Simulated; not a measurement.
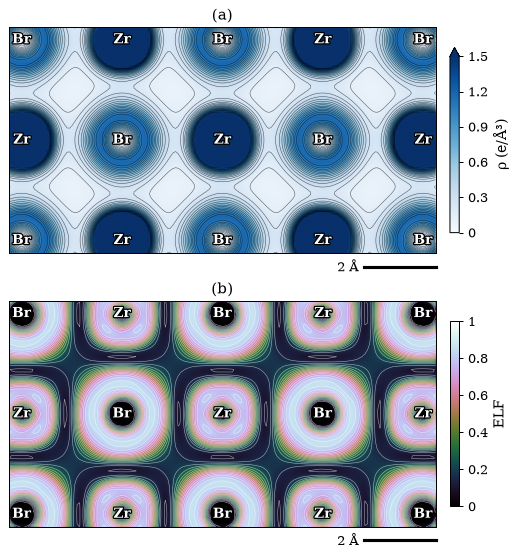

The picture shows: ZrBr. (a) valence pseudo-density; (b) ELF on the (001) plane of the conventional cell.

Space group Fm-3m; a structure generated by program, which may or may not match a known phase; computed without spin polarisation.

Theory: DFT PBE, scalar-relativistic, plane waves, PAW.

Describe what can be read from this map.

- The plane passes through Zr and Br nuclei.
- Zr–Br (2.79 Å): the density is about 0.26 e/Å³ at the midpoint; the ELF is about 0.20 at the midpoint: no shared electron pair shows on this line.
- Between the atoms the lowest density in this plane is 0.1 e/Å³.
- The features right at Zr lie inside the PAW spheres, where the map follows smoothed inner orbitals and isn't to be read closely.

Does the calculation give a band gap?

It has no gap at the Fermi level at this level of theory.

Time and hardware: the PBE cell relaxation behind this (2 atoms in its input) took 20 s (wall time) on one thread of Intel Xeon 6975P-C (Granite Rapids), with a peak memory of 0.46 GiB. The host was shared, so the time is rough. The program was a development build.
